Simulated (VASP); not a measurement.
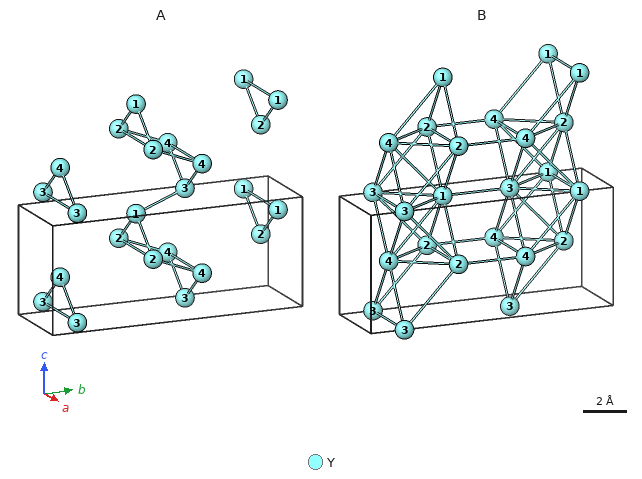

Two geometries of crystalline Y (a generated structure, set up in Cmce), drawn at one scale. One is the start of a relaxation, the other its converged end. The picture is a ball-and-stick view of the conventional cell (2 times the calculation's cell), repeated 1 × 1 × 2 with one cell outlined, seen slightly off an axis. Lengths and directions refer to the drawn axes.

Method: Kohn-Sham DFT of a periodic cell, PBE, VASP PAW PBE potentials, recommended in VASP 6.6.1. Settings: plane-wave cutoff 600 eV; k-point mesh 4 × 4 × 4; occupations gaussian; smearing width 0.1 eV; no spin polarisation.

Q: Which geometry has the lower energy?

A: Structure B is the relaxed one. The run lets cell and atoms move. The largest moves relative to the cell, 0.73 Å, are those of Y1, Y2, Y3 and Y4. Y3 goes along [0 1 −2]. The volume changes by −4.2 %, with a 4.060 → 3.712 Å (−8.6 %), b 12.878 → 12.494 Å (−3.0 %), c 5.372 → 5.799 Å (+7.9 %). Some distances before and after: Y1–Y3 4.515 → 3.350 Å, Y1–Y2 2.660 → 3.444 Å, Y1–Y3 (another image) 2.703 → 3.458 Å, Y1–Y2 (another image) 4.179 → 3.441 Å. New near contacts form: Y1–Y2 (4.18 → 3.44 Å), Y1–Y3 (4.51 → 3.35 Å), Y2–Y4 (4.51 → 3.35 Å), Y3–Y4 (4.18 → 3.44 Å). Among the angles between lasting bonds that change: Y2–Y1–Y2 99.5° → 65.2°, Y1–Y1–Y2 139.7° → 122.6°, Y2–Y1–Y3 103.4° → 90.0°. The space group (tolerance 0.01 Å) goes from Cmce (No. 64) to Fmmm (No. 69). The energy falls by 5.630 eV per cell of the calculation in 23 geometry steps. Largest force component: 2.1 eV/Å at the start, 0.027 eV/Å at the end. Pressure: 0.46 GPa at the start and −0.05 GPa at the end. It ran on 1 thread of AMD EPYC 7R43 64-Core Processor (Zen 3), on a shared host.

The PBE cell relaxation behind this (4 atoms in its input) needed 77 min of wall time on one MPI rank of AMD EPYC 7R43 (Zen 3). Launch command: `mpirun -np 1 vasp_std > vasp.out`. The machine was shared with other jobs, which can slow a run.
